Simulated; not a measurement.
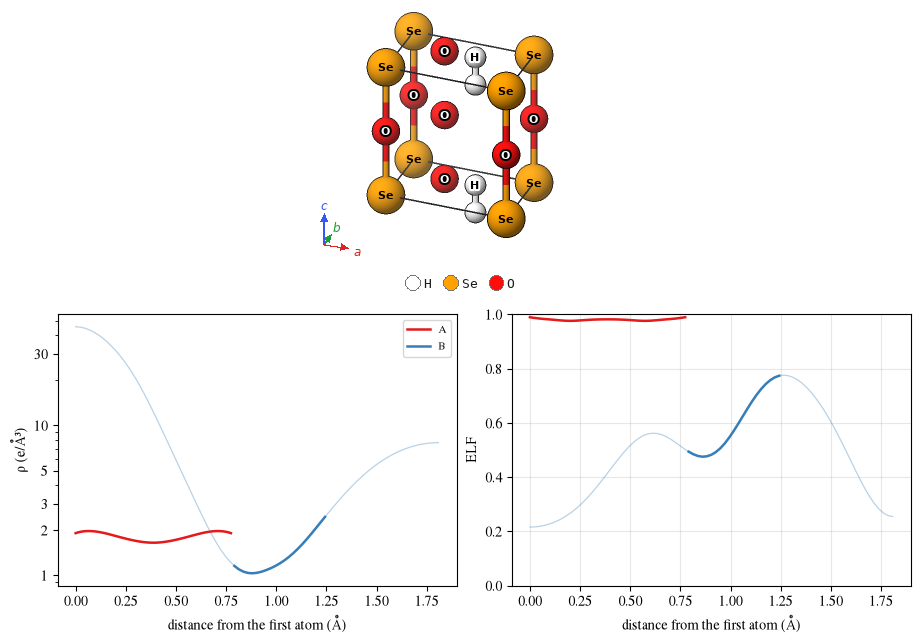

H₂SeO₃. Valence charge density (pseudo) and ELF along straight lines between neighbouring atoms. Thin, pale parts lie inside the atomic spheres. The structure is drawn too.

Space group P-6m2; a cell that goes back to a database of computed crystals (as listed there, or changed since), not necessarily the ambient phase; started from the Ce2CuGe3-187 prototype, which need not be the ambient phase.

Level of theory: DFT, PBEsol, plane waves, PAW.

Core electrons are frozen (PAW), and the valence fields are smoothed inside the atomic spheres.

Question: Which curve belongs to which contact (H–H and Se–O)? The first atom named is at distance zero.

Answer: Curve A: H–H (0.77 Å): the density is about 1.7 e/Å³ at the midpoint; the ELF peaks at about 1 between the atoms. Curve B: Se–O (1.81 Å): ρ is about 1 e/Å³ halfway; the ELF peaks at about 0.80 in the valence shell of O, 0.5 Å from its nucleus, and drops to about 0.50 between the two atoms.

Cost: the PBEsol relaxation behind this (6 atoms in its input) took 52 s on 2 threads of Intel Xeon 6975P-C (Granite Rapids), with a peak memory of 0.45 GiB. The host was shared, and the program was a development build.
